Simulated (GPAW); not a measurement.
# TiO (P4/mmm) in GPAW: convergence with convergence criteria

Aim: find how far convergence criteria must go before the results for TiO settle, at PBE. This setting moves, with any that are tied to it; all else stays.

Everything below comes from runs of GPAW 26.7.0. Logs are shortened: lines on timing, memory, paths and dates and some standing lists are left out, and cuts for length are marked. The log counts tension as positive stress, the text compression.

### 1 The structure

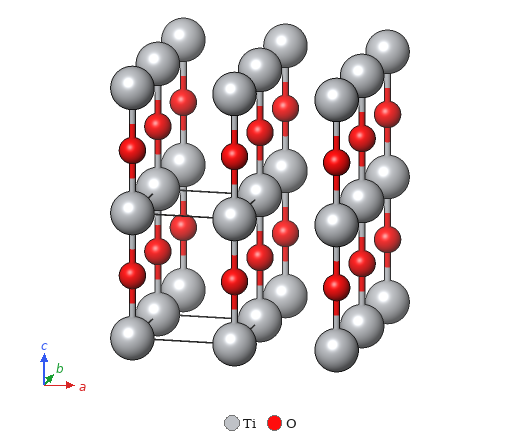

The structure, seen slightly off an axis (titanium light grey, oxygen red).

The cell was built by a generator and needn't be a form met in nature.

### 2 With convergence criteria density=0.001 energy=0.01 eigenstates=0.0001

Contents of run.py:

```python
from ase.dft.bandgap import bandgap
from ase.io import read, write
from ase.units import GPa
from gpaw import GPAW, PW

atoms = read('TiO.xyz')

calc = GPAW(mode=PW(800),
            xc='PBE',
            kpts={'size': (7, 7, 6), 'gamma': True},
            occupations={'name': 'fermi-dirac', 'width': 0.05},
            nbands=19,
            convergence={'density': 0.001, 'energy': 0.01, 'eigenstates': 0.0001},
            maxiter=100,
            txt='gpaw.txt')
atoms.calc = calc
energy = atoms.get_potential_energy()
forces = atoms.get_forces()
stress = atoms.get_stress()
calc.write('gs.gpw')
write('result.traj', atoms)
print(f'Energy: {energy:.6f} eV')
print('Forces (eV/A):')
print(forces.round(4))
print('Stress (GPa):', (stress / GPa).round(3))
print('Fermi level:', round(calc.get_fermi_level(), 4), 'eV')
print(f'Gap: {bandgap(calc)[0]:.4f} eV, direct: {bandgap(calc, direct=True)[0]:.4f} eV')
```

Contents of TiO.xyz:

```xyz
2
Lattice="3.0093900000 0.0000000000 0.0000000000 0.0000000000 3.0093900000 0.0000000000 0.0000000000 0.0000000000 3.6804200000" Properties=species:S:1:pos:R:3 pbc="T T T"
Ti     0.0000000000      0.0000000000      0.0000000000
O      0.0000000000      0.0000000000      1.8402100000
```

Potentials or basis: GPAW PAW data sets (gpaw-data 1.2.1), pw.

Command:

```bash
OMP_NUM_THREADS=1 python run.py
```

Wall time 13 s (1 thread of Arm Neoverse V2, shared host); peak memory 0.17 GiB.

What came out:

- Free energy: -14.8538 eV
- Pressure: 0.5 GPa
- Band gap on the k mesh: none (metal or under the smearing width)

### 3 With convergence criteria default

run.py, as its differences from that of step 2:

```diff
@@ -12,3 +12,2 @@
             nbands=19,
-            convergence={'density': 0.001, 'energy': 0.01, 'eigenstates': 0.0001},
             maxiter=100,
```

TiO.xyz is that of step 2.

Potentials or basis: GPAW PAW data sets (gpaw-data 1.2.1), pw.

Command:

```bash
OMP_NUM_THREADS=1 python run.py
```

Run time: 15 s. Hardware: 1 thread of Arm Neoverse V2, shared host; peak memory 0.17 GiB.

The run converged. Its results:

```yaml
Free_energy: -14.8538 eV
Pressure: 0.5 GPa
Band_gap_on_the_k_mesh: none (metal or under the smearing width)
```

### 4 With convergence criteria density=1e-05 energy=1e-05

run.py, as its differences from that of step 3:

```diff
@@ -12,2 +12,3 @@
             nbands=19,
+            convergence={'density': 1e-05, 'energy': 1e-05},
             maxiter=100,
```

TiO.xyz is that of step 3.

Command:

```bash
OMP_NUM_THREADS=1 python run.py
```

Wall time 17 s (1 thread of Arm Neoverse V2, shared host); peak memory 0.17 GiB.

Results (log left out):

```yaml
Free_energy: -14.8538 eV
Pressure: 0.5 GPa
Band_gap_on_the_k_mesh: none (metal or under the smearing width)
```

### 5 With convergence criteria density=1e-05 forces=0.0001

run.py, as its differences from that of step 4:

```diff
@@ -12,3 +12,3 @@
             nbands=19,
-            convergence={'density': 1e-05, 'energy': 1e-05},
+            convergence={'density': 1e-05, 'forces': 0.0001},
             maxiter=100,
```

TiO.xyz is that of step 4.

Command:

```bash
OMP_NUM_THREADS=1 python run.py
```

Wall time 17 s (1 thread of Arm Neoverse V2, shared host); peak memory 0.17 GiB.

It converged, with:

```yaml
Free_energy: -14.8538 eV
Pressure: 0.5 GPa
Band_gap_on_the_k_mesh: none (metal or under the smearing width)
```

### 6 With convergence criteria density=1e-06 energy=1e-06 eigenstates=1e-10

run.py, as its differences from that of step 5:

```diff
@@ -12,3 +12,3 @@
             nbands=19,
-            convergence={'density': 1e-05, 'forces': 0.0001},
+            convergence={'density': 1e-06, 'energy': 1e-06, 'eigenstates': 1e-10},
             maxiter=100,
```

TiO.xyz is that of step 5.

Potentials or basis: GPAW PAW data sets (gpaw-data 1.2.1), pw.

Command:

```bash
OMP_NUM_THREADS=1 python run.py
```

gpaw.txt:

```text
__  _  _
 | _ |_)|_||  |
 |__||  | ||/\| - 26.7.0

Input parameters:
  mode=PW(ecut=800.0),
  convergence={'density': 1e-06, 'energy': 1e-06, 'eigenstates': 1e-10},
  kpts=MonkhorstPack(size=(7, 7, 6), gamma=True),
  maxiter=100,
  nbands=19,
  occupations=Occupations(name='fermi-dirac', width=0.05),
  xc=XC(name='PBE')

Diagonalizing LCAO Hamiltonian
Converting LCAO to pw mode
   .------.
  /|      |
 * |      |
 | |      |
 | |      |
 O .------.
 |/      /
 Ti-----*

Atoms  # Å, Bohr magnetons
|   | symbol |        x |        y |        z |    initial magnetic moments |
|---|--------|----------|----------|----------|-----------------------------|
| 0 |     Ti | 0.000000 | 0.000000 | 0.000000 | ( 0.0000,  0.0000,  0.0000) |
| 1 |      O | 0.000000 | 0.000000 | 1.840210 | ( 0.0000,  0.0000,  0.0000) |

Unit cell  # Å
| periodic |        x |        y |        z |  lengths |    angles |
|----------|----------|----------|----------|----------|-----------|
|      yes | 3.009390 | 0.000000 | 0.000000 | 3.009390 | 90.000000 |
|      yes | 0.000000 | 3.009390 | 0.000000 | 3.009390 | 90.000000 |
|      yes | 0.000000 | 0.000000 | 3.680420 | 3.680420 | 90.000000 |

Number of symmetries: 16
Symmetry operations  # r_c * U_cc + t_c -> r_c
|    | kind |            matrix            |
|----|------|------------------------------|
|  0 |  E   |  1, 0, 0,  0, 1, 0,  0, 0, 1 |
|  1 |  σ   |  1, 0, 0,  0, 1, 0,  0, 0,-1 |
|  2 |  σ   |  1, 0, 0,  0,-1, 0,  0, 0, 1 |
|  3 |  C2  |  1, 0, 0,  0,-1, 0,  0, 0,-1 |
|  4 |  σ   |  0, 1, 0,  1, 0, 0,  0, 0, 1 |
|  5 |  C2  |  0, 1, 0,  1, 0, 0,  0, 0,-1 |
|  6 |  C4  |  0, 1, 0, -1, 0, 0,  0, 0, 1 |
|  7 |  S4  |  0, 1, 0, -1, 0, 0,  0, 0,-1 |
|  8 |  C4  |  0,-1, 0,  1, 0, 0,  0, 0, 1 |
|  9 |  S4  |  0,-1, 0,  1, 0, 0,  0, 0,-1 |
| 10 |  σ   |  0,-1, 0, -1, 0, 0,  0, 0, 1 |
| 11 |  C2  |  0,-1, 0, -1, 0, 0,  0, 0,-1 |
| 12 |  σ   | -1, 0, 0,  0, 1, 0,  0, 0, 1 |
| 13 |  C2  | -1, 0, 0,  0, 1, 0,  0, 0,-1 |
| 14 |  C2  | -1, 0, 0,  0,-1, 0,  0, 0, 1 |
| 15 |  i   | -1, 0, 0,  0,-1, 0,  0, 0,-1 |

[... 102 lines left out ...]

density mixing:
  MSR1-Mixer
  Pratt-step length: 0.05
  Maximum mixing coefficient: 0.75
  Old densities: 10
  SVD Regularization: 0.005
  Good broyden scale: 1.0
  Trust region scale: 1.0
  Backstep threshold: 4.0
  History deletion threshold: 6.0
  Fourier metric: weight=20.0, sigma=0.015

occupation numbers:
  Fermi-Dirac:
    width: 0.0500  # eV

poisson solver:
  ecut: 6400.0  # eV

xc functional:
  name: PBE with 2 nearest neighbor stencil

convergence criteria:
- Maximum integral of absolute [dens]ity change: 1e-06 electrons / valence electron
- Maximum [total energy] change in last 3 cyles: 1e-06 eV / valence electron
- Maximum integral of absolute [eigenst]ate change: 1e-10 eV^2 / valence electron
maximum number of iterations: 100

SCF iterations
|iter     | |      energy | eigst |  dens |
|---------|-|-------------|-------|-------|
|iter:   1| |  -17.154590 | -0.07 |       |
|iter:   2| |  -16.336746 | -2.05 | -0.92 |
|iter:   3| |  -14.928983 | -1.08 | -0.99 |
|iter:   4| |  -14.850826 | -2.30 | -1.43 |
|iter:   5| |  -14.847355 | -2.82 | -1.70 |
|iter:   6| |  -14.842818 | -3.38 | -2.08 |
|iter:   7| |  -14.842914 | -5.17 | -2.81 |
|iter:   8| |  -14.842915 | -5.94 | -3.28 |
|iter:   9| |  -14.842916c| -7.52 | -4.17 |
|iter:  10| |  -14.842916c| -8.86 | -4.87 |
|iter:  11| |  -14.842916c|-10.28c| -5.57 |
|iter:  12| |  -14.842916c|-10.34c| -6.29c|

Converged in 12 steps
Energy contributions relative to reference atoms: (reference = -25264.866583)

Energy contributions:
  Kinetic:          16.016510
  Coulomb:         -18.474682
  Zero:              0.269599
  External:          0.000000
  Xc:              -12.643415
  Entropy:          -0.021856
  Spinorbit:         0.000000
  ----------------------------
  Free energy:     -14.853844
  Extrapolated:    -14.842916

dipole moment: (-18.051408, -18.051408, -11.742939)  # |e|*Ang

Fermi level: 4.182
Eigenvalues  # (at kpt = [0.000, 0.000, 0.000])
| band index |      eig [eV] | occ [0-2] |
|------------|---------------|-----------|
|          0 |       -52.883 |     2.000 |
|        ... |               |           |
|          2 |       -29.025 |     2.000 |
|          3 |       -29.025 |     2.000 |
|          4 |       -14.054 |     2.000 |
|          5 |         1.511 |     2.000 |
|          6 |         1.534 |     2.000 |
|          7 |         2.376 |     2.000 |
[... 9 lines left out ...]
|         17 |        19.655 |     0.000 |
|         18 |        19.655 |     0.000 |

No gap
No difference between direct/indirect transitions

Forces  # eV/Ang
|       x |       y |       z |
|---------|---------|---------|
| 0.00000 | 0.00000 | 0.00000 |  # Ti   0
| 0.00000 | 0.00000 | 0.00000 |  # O    1

Stress tensor  # eV/Ang^3
|        x |        y |         z |
|----------|----------|-----------|
| 0.001987 | 0.000000 |  0.000000 |
| 0.000000 | 0.001987 |  0.000000 |
| 0.000000 | 0.000000 | -0.013408 |

# Writing to gs.gpw (mode='')
```

It took 19 s on 1 thread of Arm Neoverse V2, shared host; peak memory 0.17 GiB.

Results:

```
Free energy            : -14.8538 eV
Pressure               : 0.5 GPa
Band gap on the k mesh : none (metal or under the smearing width)
```

### 7 Result

| convergence criteria | energy less the tightest run, at zero smearing (meV/atom) | SCF cycles | CPU time (s) | peak memory (GiB) |
| --- | --- | --- | --- | --- |
| density=0.001 energy=0.01 eigenstates=0.0001 | 0.00 | 8 | 13 | 0.17 |
| default | 0.00 | 9 | 15 | 0.17 |
| density=1e-05 energy=1e-05 | 0.00 | 11 | 17 | 0.17 |
| density=1e-05 forces=0.0001 | 0.00 | 12 | 17 | 0.17 |
| density=1e-06 energy=1e-06 eigenstates=1e-10 | 0.00 | 12 | 19 | 0.17 |

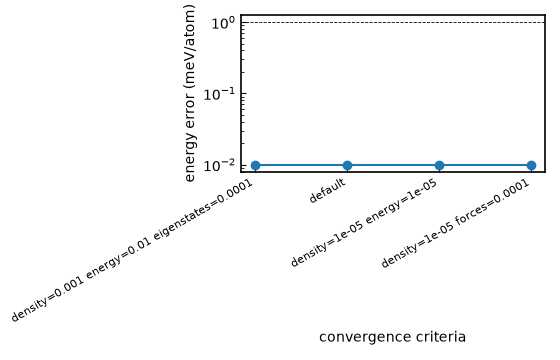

Size of the energy error against the tightest run, which is left out; errors under 0.01 meV/atom are drawn at 0.01, and the dashed line marks 1 meV/atom.

Against the tightest run, the energy stays within 1 meV/atom from density=0.001 energy=0.01 eigenstates=0.0001 on. The tightest run that finished is the yardstick and may itself not be fully converged.

Caveats: semilocal functionals often make such compounds metallic where correlation or magnetic order opens a gap, which also shifts bond lengths.
